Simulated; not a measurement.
**Te$_{2}$Mo: density, localisation and related maps**

Input file:

```
crystal:
  lattice:
    - [1.98032497, 1.1433411545, 6.90009128]
    - [-1.98032497, 1.1433411545, 6.90009128]
    - [0.0, -2.286682309, 6.90009128]
  atoms:
    - { symbol: Mo, position: [0.0, 0.0, 0.0] }
    - { symbol: Te, position: [0.4267400996, 0.4267400996, 0.4267400996] }
    - { symbol: Te, position: [0.2399265671, 0.2399265671, 0.2399265671] }
kpoints:
  mp_grid: { grid: [8, 8, 8] }
hamiltonian:
  xc: pbe
  dispersion: d3bj
scf:
  occupations: { method: fermi_dirac, width: 0.02 }
relax:
  f_tol: 0.005
  cell: {}
output:
  write_density: true
  write_potential: true
  elf: true
  volumetric_format: npy
```

Command:

```sh
dft run input.yaml --threads 2 --pin off --max-ram 2211MiB --backend cpu --events-out ev --progress --plain --runs-dir out
```

Below, planes, directions and counts refer to the conventional cell (a = 3.51 Å, b = 3.51 Å, c = 20.53 Å, α = 90.00°, β = 90.00°, γ = 120.00°).

The fields are those of the run's last geometry, not of the input's.

Space group R3m; started from the 3R (MoS2) bulk prototype, which need not be the ambient phase; computed without spin polarisation.

All numbers below come from an electronic-structure code, DFT, PBE-D3(BJ), plane waves, PAW.

Core electrons are frozen (PAW), and the valence fields are smoothed inside the atomic spheres.

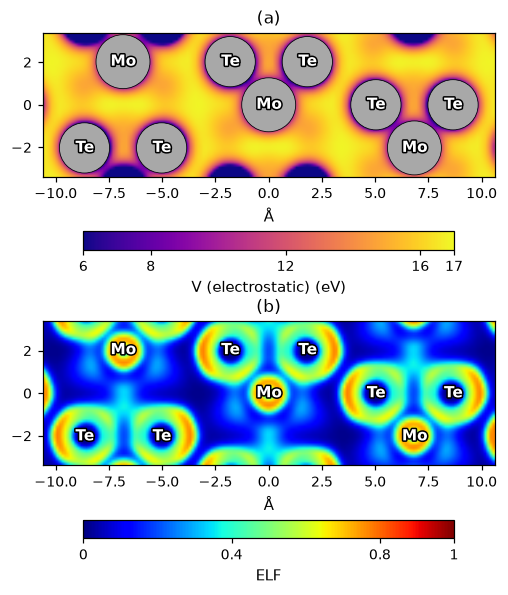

Figure 1. (a) electrostatic potential energy of an electron; (b) electron localisation function on the (110) plane of the conventional cell. Grey discs cover the atomic cores in the potential map.

### What does the map show?

- Atoms in the plane: Mo and Te.
- Te–Mo (2.72 Å): the ELF is about 0.55 at the midpoint.
- The features right at Mo lie inside the PAW spheres, where the map follows smoothed inner orbitals and isn't to be read closely.
- Outside the cores the potential energy rises away from the atoms and is highest about 2.5 Å from the nearest atoms; its zero is arbitrary.

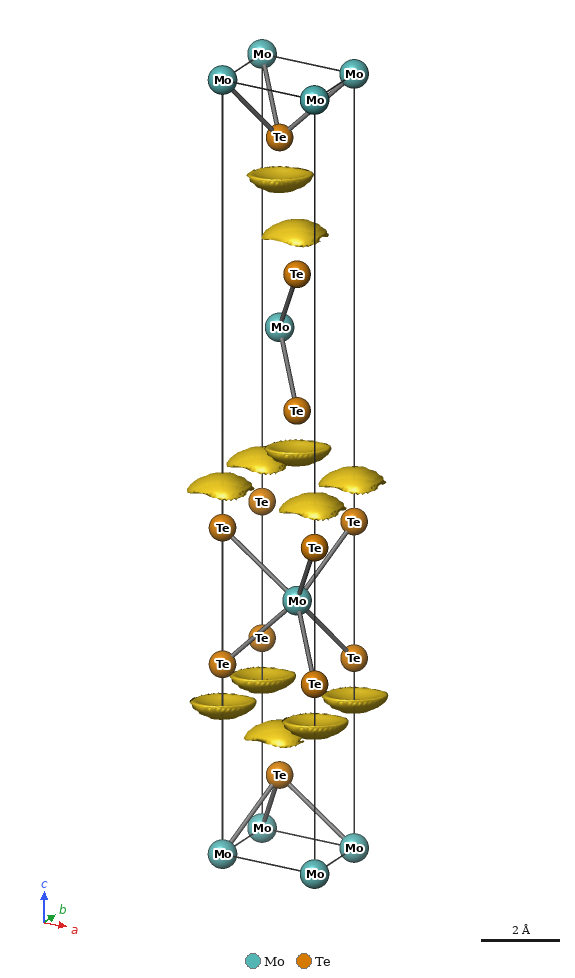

Figure 2. Isosurface of the electron localisation function at 0.7 (yellow), seen slightly off an axis. Only the valence region is drawn (cores and ρ < 0.01 e/Å³ removed). Sticks mark near contacts.

### What do the ELF domains correspond to?

At this value the surface marks out six lobes on Te, pointing away from the bonds (lone pairs), counted in one cell of 9 atoms. Regions shared between cells count once.

### Metal or insulator at this level of theory?

It is gapped, with a Kohn–Sham gap of 0.76 eV on the k-point mesh (the band edges may lie off the mesh, which would make the gap smaller).

The PBE-D3(BJ) relaxation behind this (3 atoms in its input) needed 2 min on 2 threads of Intel Xeon at 2.5 GHz (Skylake/Cascade Lake), with a peak memory of 0.54 GiB. The host was shared, so the time is rough. The program was a development build.
